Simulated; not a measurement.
Structure (in its standard cell), the geometry relaxed (final pressure about 20 GPa) with DFT, PAW plane waves, r2scan, spin-orbit; the starting structure was generated, so it need not be a known form of this composition:

Space group Pnnm (No. 58). a = 5.796 Å, b = 6.481 Å, c = 3.045 Å, α = 90.00°, β = 90.00°, γ = 90.00°
```
atom  site  symmetry       x       y       z
  Ru    2a     ..2/m  0.0000  0.0000  0.0000
  Sb    4g       ..m  0.1786  0.3579  0.0000
```

Q: What does the kinematic electron diffraction pattern along [010] look like at 200 kV (B = 0.5 Å²)?

A: The spots form a centred rectangular net whose two shortest vectors correspond to d = 2.90 Å and 2.70 Å, 62.3° apart. They are 2 0 0 and 1 0 1. The pattern has symmetry 2mm. A glide plane extinguishes reflections such as 0 0 1, 2 0 -1, 2 0 1; a screw axis and a glide plane both extinguish reflections such as 1 0 0, 3 0 0, 5 0 0.

Strongest reflections with d > 0.82 Å, one of each family (|F|² from tabulated Gaussian fits of the electron scattering factors, times a small damping for the curvature of the Ewald sphere):

```
  hkl  d (Å)  I (strongest = 100)
1 0 1  2.695                  100
0 0 2  1.522                   89
5 0 1  1.083                   26
6 0 0  0.966                   22
3 0 1  1.631                   13
1 0 3  1.000                   11
```

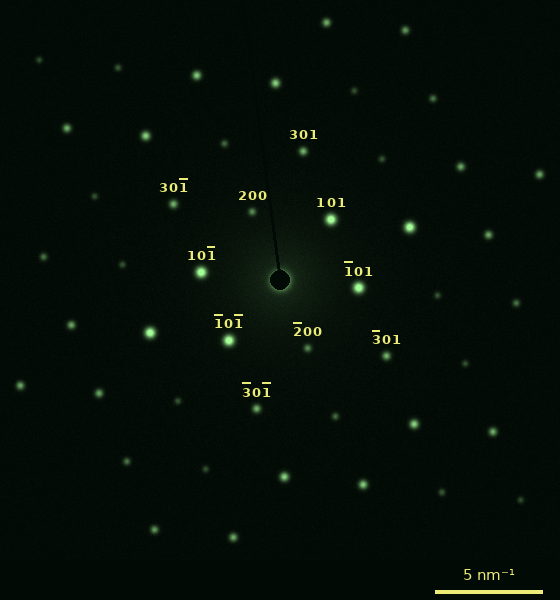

Calculated pattern, seen from the source side with [010] pointing towards the source.

Timing: the run behind this (6 atoms in its input) took 49 min of wall time on 2 threads (processor not recorded). Command: `dft run input.yaml --threads 2 --pin off --max-ram 2560MiB --backend cpu --events-out ev --progress --plain --runs-dir out`. The program was a development build.
